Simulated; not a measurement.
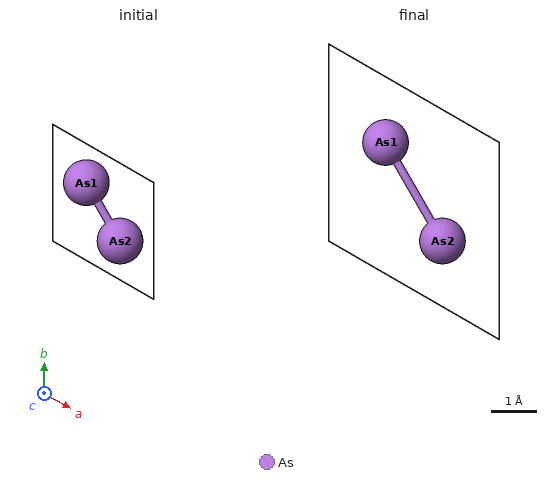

The structure of a crystal of As (a generated structure, set up in P6/mmm) (coarse preliminary run) before (left) and after (right) a relaxation, at one scale.

A ball-and-stick model of the cell of the calculation, seen along the c axis.

These are results of DFT PBE, scalar-relativistic, plane waves, PAW, not measurements. Set-up: plane-wave cutoff 420 eV; k-point mesh 9 × 9 × 4; occupations gaussian; smearing width 0.1 eV; no spin polarisation; cell and atoms relaxed; force threshold 0.04 eV/Å; at most 70 steps.

Q: Describe what moved and what it gained.

A: The atoms keep their places relative to the cell (all moves are under 0.005 Å). The volume changes by +96.3 %, with a = b 2.648 → 4.470 Å (+68.8 %), c 4.276 → 2.944 Å (−31.2 %). Near-neighbour distances that change, for instance: As1–As2 3.057 → 5.162 Å, As1–As1 2.648 → 4.470 Å, As1–As1 (another image) 4.276 → 2.944 Å, As1–As2 (another image) 1.529 → 2.581 Å. The space group stays P6/mmm (No. 191). After 20 accepted moves (24 points after the start) the energy has fallen by 24263 meV per atom. All forces vanish by symmetry, so only the cell relaxes. The pressure goes from 635.33 to 0.15 GPa. The line search rejected the trial step at point 13 of the run, counted from 0. The SCF was repeated 3 times at an unchanged geometry on a basis and grid sized afresh for the cell, which shifted the energy by 1094 meV per atom at most. The run took 20 s on 1 thread of Intel(R) Xeon(R) 6975P-C (Granite Rapids) (shared host), peak memory 0.45 GiB.
